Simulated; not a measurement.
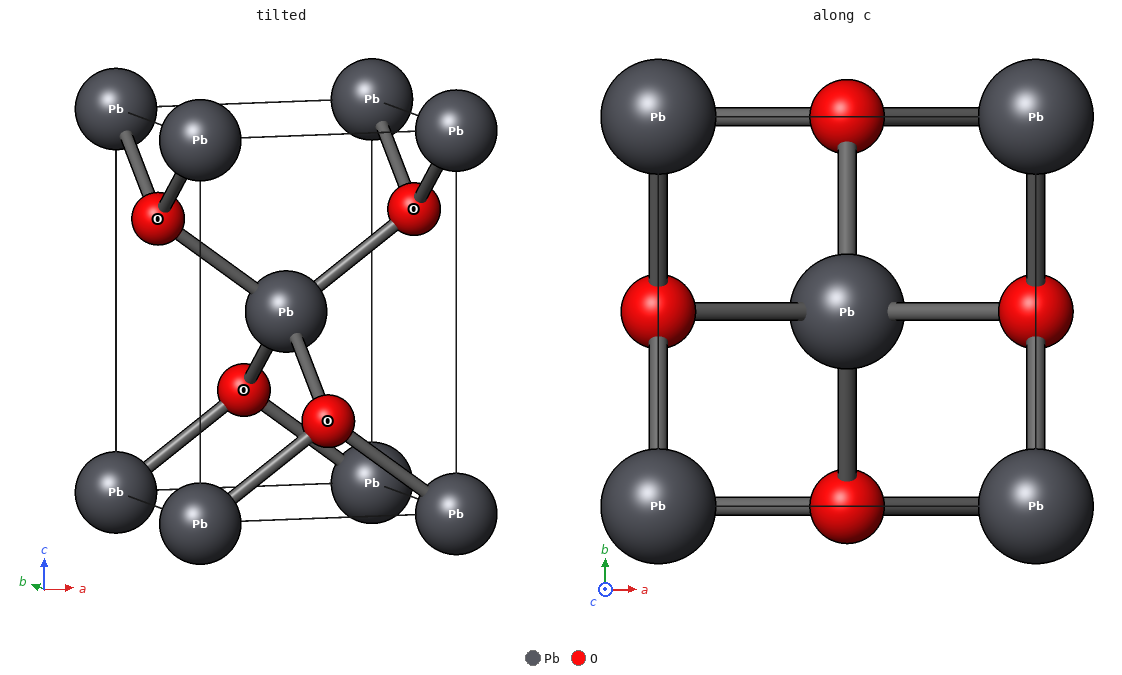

Structure drawing (ball-and-stick), viewed slightly off an axis and along the c axis. The parallelepiped is the conventional unit cell.

PbO, space group Imm2 (No. 44), a = 3.896 Å, b = 4.021 Å, c = 5.598 Å, α = 90.00°, β = 90.00°, γ = 90.00°. The initial geometry was a structure type filled with these elements by a generator (whether the compound takes this form wasn't checked). The cell was then strained or its atoms displaced on purpose. It was run through an electronic-structure code as a DFT input.

This one geometry was computed with an electronic-structure code (DFT, plane waves, PAW) at three levels of theory: r2SCAN, HSE06 and PBE. It was relaxed with r2SCAN and then strained.

> Which level gives the highest pressure at this volume, and what does that say about its equilibrium volume?

Highest: PBE (2.3 GPa), which points to the largest equilibrium volume. Lowest, with the smallest volume: r2SCAN (0.0 GPa) and HSE06 (0.3 GPa). Levels within 0.5 GPa of each other can't be told apart.

> How does the band gap change with the level of theory?

PBE: a gap of 0.43 eV, indirect; r2SCAN: a gap of 0.62 eV, indirect; HSE06: a gap of 1.05 eV, indirect.

> Collect the results in a table.

| level | cutoff (eV) | k-mesh of the run's cell | gap (eV) | pressure (GPa) |
| --- | --- | --- | --- | --- |
| r2SCAN | 500 | 8×8×8 | 0.62 | 0.0 |
| HSE06 | 420 | 6×6×6 | 1.05 | 0.3 |
| PBE | 420 | 8×8×8 | 0.43 | 2.3 |

Gaps are taken on the k-mesh, the band path or extra points of each run.

Wall-clock times with 2 atoms in the input: PBE single point, 1.4 s; r2SCAN single point, 2.2 s; HSE06 single point, 23 s. They ran on 4 threads (processor not recorded). Launch command: `dft run input.yaml --threads 4 --pin off --max-ram 3686MiB --backend cpu --events-out ev --progress --plain --runs-dir out`. The times give a sense of scale, and aren't a controlled comparison. The program was a development build.
